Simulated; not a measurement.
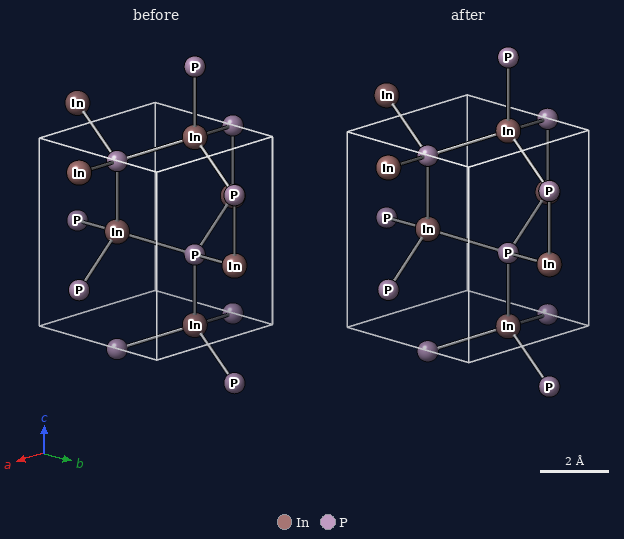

The structure of solid InP (built on the wurtzite type) before (left) and after (right) a relaxation, at one scale.

A ball-and-stick model of the cell of the calculation, seen from a free direction.

Method: DFT, PBEsol, plane waves, PAW. Settings: plane-wave cutoff 420 eV; k-point mesh 6 × 6 × 4; occupations fermi dirac; smearing width 0.03 eV; no spin polarisation; cell and atoms relaxed; force threshold 0.01 eV/Å; at most 120 steps.

**Summarise the run.**

Over 3 accepted moves (4 points after the start) the energy falls by 0.284 eV per cell of the calculation. Largest force component: 0.013 eV/Å at the start, 0.00022 eV/Å at the end. The pressure goes from 9.48 to 0.01 GPa. At 1 point the geometry stayed and the basis and grid were re-selected for the new cell (energy shift of 3.3 meV per cell of the calculation at most each time). The atoms keep their places relative to the cell (all moves are under 0.005 Å). The volume changes by +11.6 %, with a = b 4.006 → 4.150 Å (+3.6 %), c 6.542 → 6.805 Å (+4.0 %). Near-neighbour distances that change, for instance: In–P 2.453 → 2.550 Å. The space group stays P6_3mc (No. 186).

The PBEsol relaxation behind this (4 atoms in its input) took 5.9 s (wall time) on 2 threads of AMD EPYC 7R13 (Zen 3), with a peak memory of 0.57 GiB. The command was `dft run input.yaml --threads 2 --pin off --max-ram 20275MiB --backend cpu --events-out ev --progress --plain --runs-dir out`. The host was shared, and the program was a development build.
